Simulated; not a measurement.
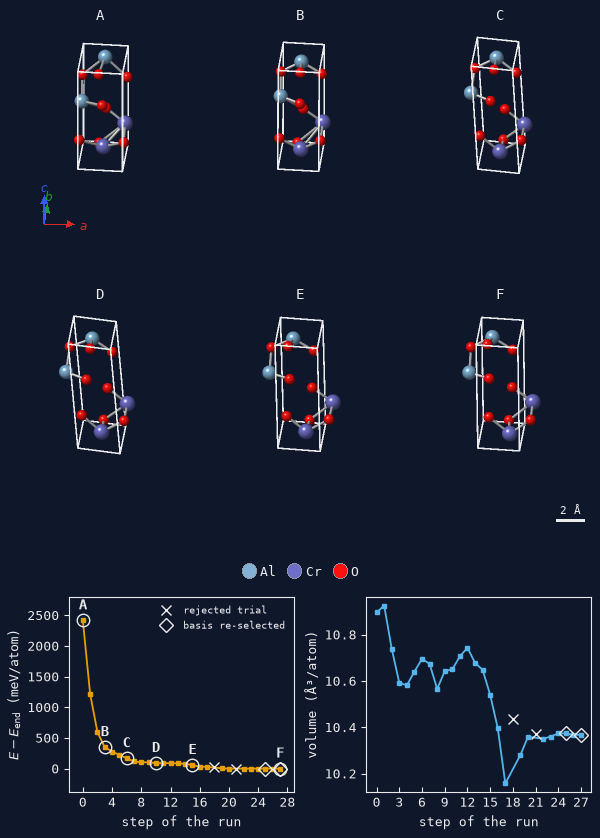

Frames of a relaxation of a crystal of AlCrO3 (a generated structure, set up in P1) (coarse preliminary run), marked on the history of the run. The picture is a ball-and-stick view of the cell of the calculation, seen from a free direction.

All numbers below come from DFT PBE, scalar-relativistic, plane waves, PAW. (plane-wave cutoff 420 eV; k-point mesh 6 × 4 × 2; occupations gaussian; smearing width 0.1 eV; collinear spin; cell and atoms relaxed; force threshold 0.04 eV/Å; at most 70 steps)

**Describe the path.**

Over 23 accepted moves (27 points after the start) the energy falls by 2416 meV per atom. Largest force component: 56 eV/Å at the start, 0.033 eV/Å at the end. Pressure: 44.60 GPa at the start and 0.25 GPa at the end. The line search rejected the trial steps at points 18, 21 of the run, counted from 0. At 2 points the geometry stayed and the basis and grid were re-selected for the new cell (energy shift of 0.3 meV per atom at most each time). An Al atom moves most relative to the cell: 0.96 Å roughly along [−3 −1 1]. By element the largest moves are Al 0.96 Å, Cr 0.94 Å, O 0.85 Å. Cell: a 3.278 → 3.057 Å (−6.8 %), b 3.997 → 3.867 Å (−3.3 %), c 8.316 → 8.776 Å (+5.5 %), α 90.0° → 89.4°, β 90.0° → 91.7°. Volume −4.9 %. Near-neighbour distances that change, for instance: Cr–O 3.546 → 2.032 Å, Al–O 2.223 → 3.577 Å, Al–Cr 2.206 → 3.272 Å, Al–O 1.224 → 2.145 Å. New bonds form: Cr–O (2.80 → 1.95 Å), Cr–O (3.55 → 2.03 Å). Bonds break: Al–Cr (2.21 → 3.27 Å), Al–Cr (2.22 → 3.07 Å), Al–O (2.22 → 3.58 Å). Bond angles that change, for instance: O–Cr–O 111.0° → 179.2°, O–Al–O 148.8° → 90.2°, O–Al–O 163.2° → 105.1°. The space group stays P1 (No. 1). The program noted that the starting moments weren't kept. The run may lie on a higher electronic state than the lowest, so the end point isn't shown to be the ground-state structure. Cost: 5.9 min on 4 threads of Arm Neoverse V1, with other jobs on the host, peak memory 0.81 GiB. From step 0 to 3: an Al atom moves most (0.57 Å), volume −2.8 %, energy −2066 meV per atom. From step 3 to 6: an Al atom moves most (0.49 Å), volume +1.0 %, energy −182 meV per atom. From step 6 to 10: Al and O atoms move most (0.27 Å), volume −0.4 %, energy −77.9 meV per atom. From step 10 to 15: an O atom moves most (0.63 Å), volume −1.0 %, energy −32.2 meV per atom. From step 15 to 27: a Cr atom moves most (0.35 Å), volume −1.6 %, energy −57.8 meV per atom.

| step | E − E(0), meV/atom | largest force component, eV/Å | pressure, GPa | volume, Å³/atom | note |
| --- | --- | --- | --- | --- | --- |
| 0 | 0.00 | 56.3227 | 44.60 | 10.896 |  |
| 1 | -1198.38 | 21.0171 | 12.47 | 10.925 |  |
| 2 | -1822.35 | 9.0675 | 5.87 | 10.738 |  |
| 3 | -2065.51 | 2.3899 | 7.64 | 10.592 |  |
| 4 | -2137.15 | 1.0562 | 4.94 | 10.581 |  |
| 5 | -2192.41 | 0.8928 | 1.15 | 10.641 |  |
| 6 | -2247.68 | 0.9807 | -1.45 | 10.696 |  |
| 7 | -2299.08 | 1.0030 | -2.20 | 10.674 |  |
| 8 | -2312.86 | 1.1217 | 2.18 | 10.566 |  |
| 9 | -2312.57 | 1.3690 | 0.88 | 10.642 |  |
| 10 | -2325.54 | 0.1274 | 0.22 | 10.650 |  |
| 11 | -2326.79 | 0.1446 | 0.14 | 10.706 |  |
| 12 | -2327.63 | 0.0984 | -0.31 | 10.743 |  |
| 13 | -2330.20 | 0.2080 | 0.34 | 10.678 |  |
| 14 | -2337.72 | 0.8619 | -1.08 | 10.648 |  |
| 15 | -2357.79 | 1.5901 | -1.51 | 10.540 |  |
| 16 | -2383.04 | 1.8945 | -1.08 | 10.397 |  |
| 17 | -2386.64 | 2.5435 | 5.62 | 10.158 |  |
| 18 | -2382.66 | 1.4540 | 0.73 | 10.438 | rejected |
| 19 | -2410.71 | 0.8520 | 1.81 | 10.281 |  |
| 20 | -2414.52 | 0.2404 | -0.07 | 10.360 |  |
| 21 | -2413.81 | 0.5934 | -0.11 | 10.369 | rejected |
| 22 | -2415.18 | 0.0629 | 0.19 | 10.350 |  |
| 23 | -2415.20 | 0.0416 | -0.01 | 10.360 |  |
| 24 | -2415.15 | 0.0114 | -0.09 | 10.374 |  |
| 25 | -2415.43 | 0.0115 | -0.08 | 10.374 | same geometry, new basis |
| 26 | -2415.58 | 0.0331 | 0.26 | 10.368 |  |
| 27 | -2415.56 | 0.0333 | 0.25 | 10.368 | same geometry, new basis |
